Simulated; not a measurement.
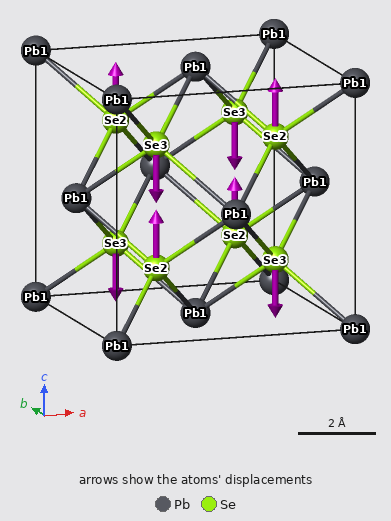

One vibrational mode of crystalline PbSe2 (a generated structure) at a fixed volume at the zone centre. The purple arrows give the relative displacements of the atoms. The picture is a ball-and-stick view of the conventional cell (4 times the calculation's cell), seen slightly off an axis. Lengths and directions refer to the drawn axes.

Computed with DFT LDA, scalar-relativistic, plane waves, PAW. Set-up: plane-wave cutoff 420 eV; k-point mesh 12 × 12 × 12; occupations fermi dirac; smearing width 0.15 eV; no spin polarisation.

The frequencies depend somewhat on the k-mesh and the smearing.

### What mode is this, and where does it lie in the spectrum?

This is the T₂g mode (triply degenerate; one member of the set is drawn) at 121 cm⁻¹, the lowest optical level, Raman-active by symmetry. The Pb atoms stay at rest; atoms of one kind move against one another, with no net shift of their sublattice.

The LDA phonon run behind this took 98 s on one thread of Intel Xeon 6975P-C (Granite Rapids), with a peak memory of 1 GiB. The host was shared with other jobs. The program was a development build.
